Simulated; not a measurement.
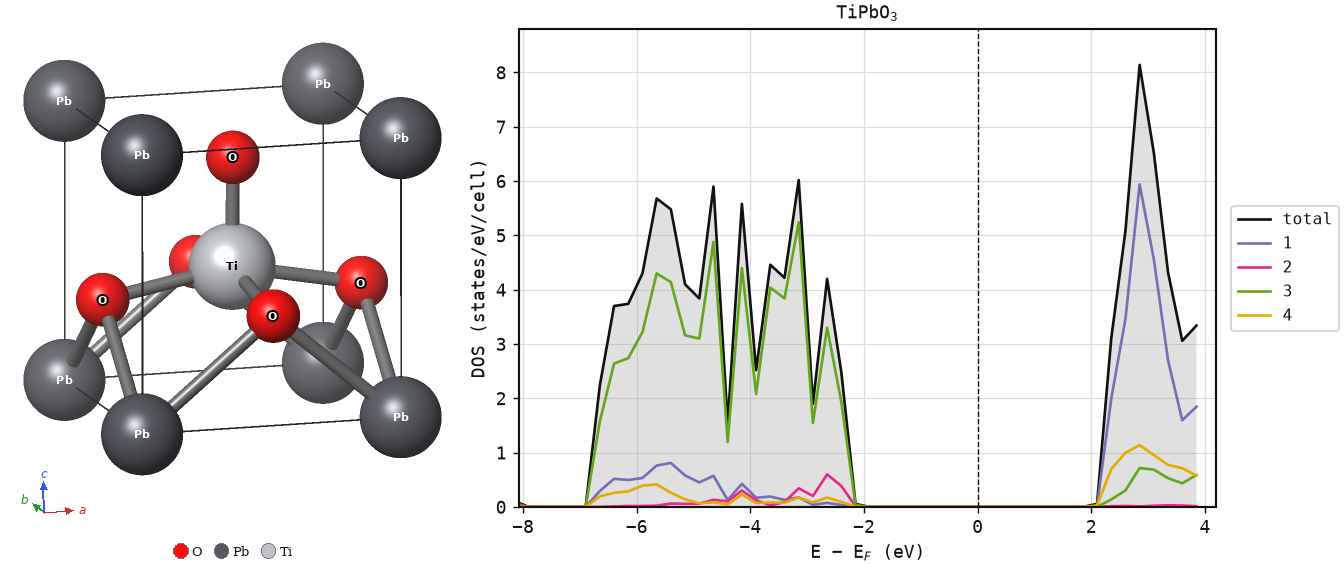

Density of states, beside the structure. Energies are counted from the Fermi level. The partial curves are projected on Löwdin-orthogonalised atomic shells.

System: TiPbO$_{3}$, space group P1, 5 atoms in the cell.

Level of theory: DFT with r2SCAN, PAW plane waves, Ueff = 6.8 eV on Ti d; Ueff = 2.07 eV on O p, spin-polarised, 5×5×4 k mesh, 500 eV cutoff, Fermi-Dirac smearing of 0.1 eV.

Q: Assign each number in the legend. The candidates: O 2p, Pb 6p, Pb 6s, Ti 3d.

A: 1 is Ti 3d; 2 is Pb 6s; 3 is O 2p; 4 is Pb 6p.

Q: Metal or insulator, going by the density of states?

A: There is a gap; over the k points computed it is 4.20 eV.

The atoms aren't at rest in this cell (largest force 5.3 eV/Å), so the relaxed material can differ. The run started without moments. The cell is at 6 GPa in this functional. Spin-orbit coupling is left out, which matters for Pb.

The run behind this (5 atoms in its input) took 2 min of wall time on one thread (processor not recorded). The program was a development build.
